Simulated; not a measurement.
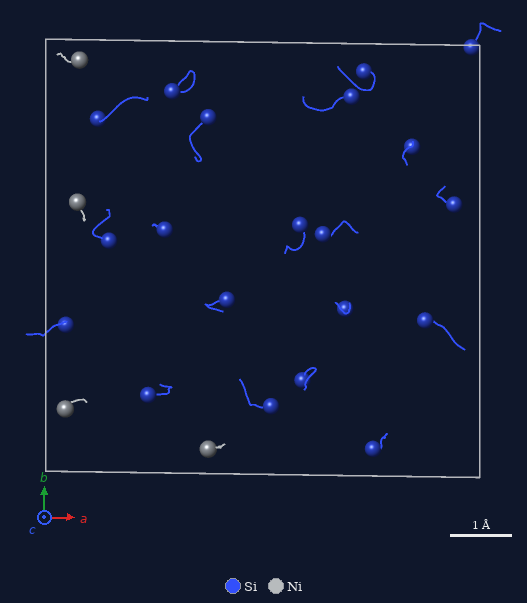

A Born-Oppenheimer molecular dynamics run of an amorphous cell of composition Si$_{5}$Ni (24 atoms in the cell), 72 fs long. Lines trace each atom's path, in the colour of its element; spheres stand at the starting positions. Seen along the c axis in the simulation cell.

Theory: DFT PBE, scalar-relativistic, plane waves, PAW. Set-up: plane-wave cutoff 320 eV; k-point mesh 1 × 1 × 1; Fermi-Dirac smearing 0.212 eV; set temperature 2460 K; time step 3 fs.

**How do the atoms move?**

In the second half of the run the atoms are, in the root-mean-square, this far from where they began (common drift taken out): Si 0.55 Å, Ni 0.32 Å. The run lasts only 72 fs, too short to tell vibration from diffusion. Bond changes: 3 Si–Si bonds form between 42 fs and 72 fs; 4 Si–Si bonds break between 45 fs and 54 fs. The mean temperature in the second half is 2622 K (standard deviation 254 K). The potential energy still changes at the end, so equilibrium isn't shown. The potential energy in the second half lies on average 25.9 meV per atom below the first frame. The mean pressure there is 12.8 GPa.

Limits of the set-up: the cutoff lies below the recommended one; the periodic images lie only 7.1 Å apart, so the values are limited by the cell's size; an element that often carries a moment was run without spin polarisation.

Cost: the PBE dynamics run behind this (24 atoms in its input) needed 1.7 min of wall time on 2 threads of Intel Xeon at 2.5 GHz (Skylake/Cascade Lake), with a peak memory of 0.48 GiB. Command: `dft run input.yaml --threads 2 --pin off --max-ram 5120MiB --backend cpu --events-out ev --progress --plain --runs-dir out`. The host was shared, so the time is rough. The program was a development build.
